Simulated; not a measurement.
The calculation's input:

```
crystal:
  lattice:
    - [2.6718715067, 0.0, 0.0]
    - [0.0, 2.6718715067, 0.0]
    - [0.0, 0.0, 2.6718715067]
  atoms:
    - { symbol: Nb, position: [0.0, 0.0, 0.0], spin: 1.0 }
hamiltonian:
  xc: r2scan
  pseudopotentials:
    kind: paw
    paw:
      Nb: "pseudopotentials/Nb.paw"
basis:
  ecutwfc: 500
  fft_grid_basis: typed
kpoints:
  mp_grid: { grid: [13, 13, 13], shift: [0, 0, 0] }
magnetization:
  spin_polarized: true
scf:
  occupations: { method: fermi_dirac, width: 0.05 }
  lower_state_search: "off"
output:
  stress: true
  write_density: true
  write_potential: true
  elf: true
  volumetric_format: npy
```

Launched as:

```sh
dft run input.yaml --threads 2 --pin off --max-ram 6144MiB --backend cpu --events-out ev --progress --plain --runs-dir out
```

Below, planes, directions and counts refer to the conventional cell (a = 2.67 Å, b = 2.67 Å, c = 2.67 Å, α = 90.00°, β = 90.00°, γ = 90.00°).

Space group Pm-3m; set up as Nb, simple cubic; a generated structure, not necessarily the stable one; changed on purpose from its base cell (volume × 0.96); computed pressure about 5 GPa in this cell; the program warned that a starting moment wasn't kept; spin-polarised, but the moments vanished.

Method: DFT, r2SCAN, plane waves (500 eV) with PAW, scalar-relativistic.

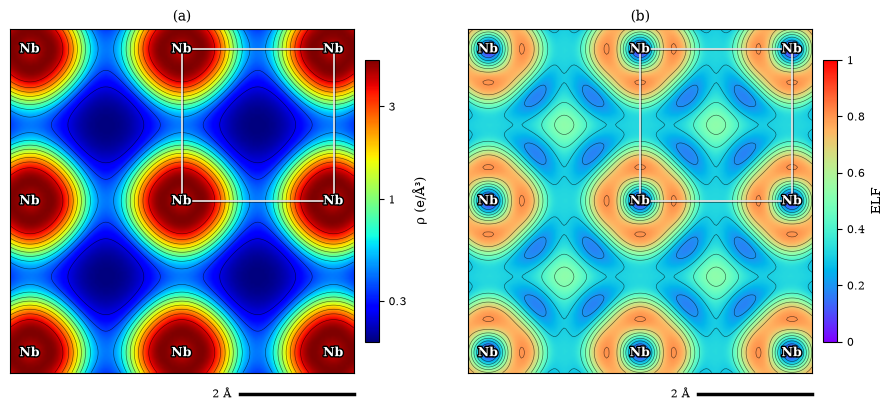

Nb. (a) valence electron density; (b) ELF on the (010) plane of the conventional cell.

In a PAW calculation such maps are meaningful between the atoms, not at the nuclei.

> What does the map show?

- The section cuts through Nb sites.
- Nb–Nb (2.67 Å): ρ is about 0.42 e/Å³ halfway; the ELF is about 0.30 at the midpoint.
- Between the atoms the lowest density in this plane is 0.19 e/Å³.
- The features right at Nb lie inside the PAW spheres, where the map follows smoothed inner orbitals and isn't to be read closely.

> Metal or insulator at this level of theory?

It has no gap at the Fermi level in this calculation.

A run of the r2SCAN equation of state behind this took 3.5 s (wall time) on 2 threads of Intel Xeon 6975P-C (Granite Rapids), with a peak memory of 0.4 GiB. The host was shared, so the time is rough. The program was a development build.
